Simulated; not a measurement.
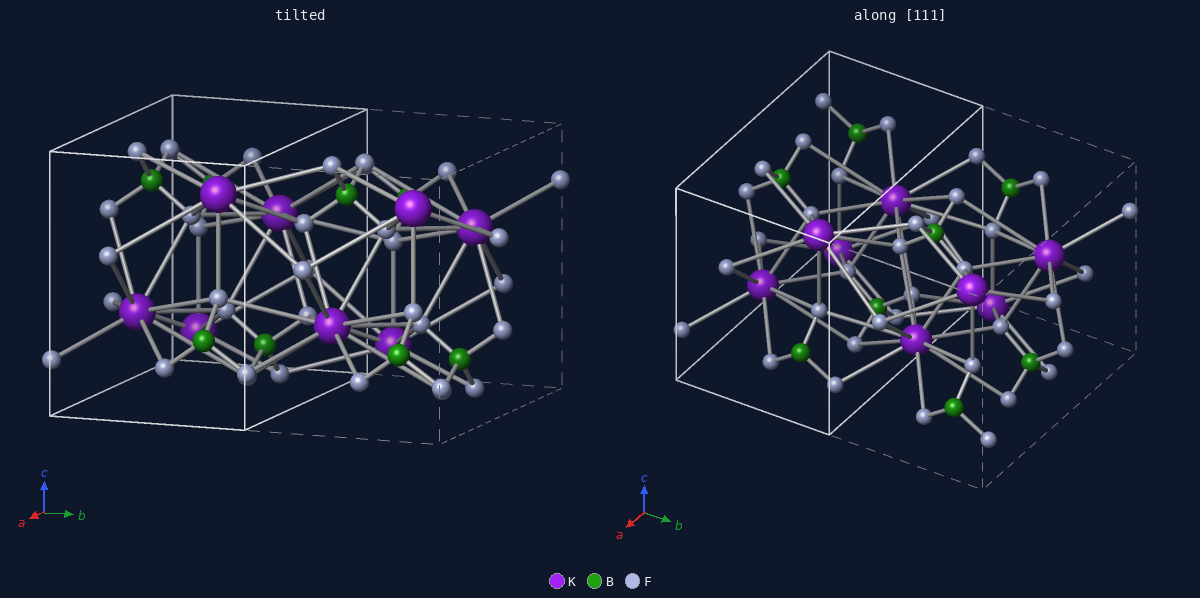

This ball-and-stick model is shown slightly off an axis and along [111]. The conventional unit cell (solid box) is repeated to 1×2×1 cells. Cell: a = 8.659 Å, b = 5.480 Å, c = 7.030 Å, α = 90.00°, β = 90.00°, γ = 90.00°.

Caption:

The solid is KBF4. Its lattice is primitive orthorhombic, its space group Pnma (No. 62). Counting shared atoms by their share gives 4 K, 4 B, 16 F, or 24 atoms. Counting atoms within bonding range gives coordination numbers of K 12, B 4 and F 4.

The structure was taken from a structure as deposited in the Crystallography Open Database. Earlier steps of the study may have refined or changed the cell and positions. The program was used for an electronic-structure calculation on it.

The run behind this (24 atoms in its input) took 9.3 min of wall time on one thread of Intel Xeon 6975P-C (Granite Rapids). The host was shared, and the program was a development build.
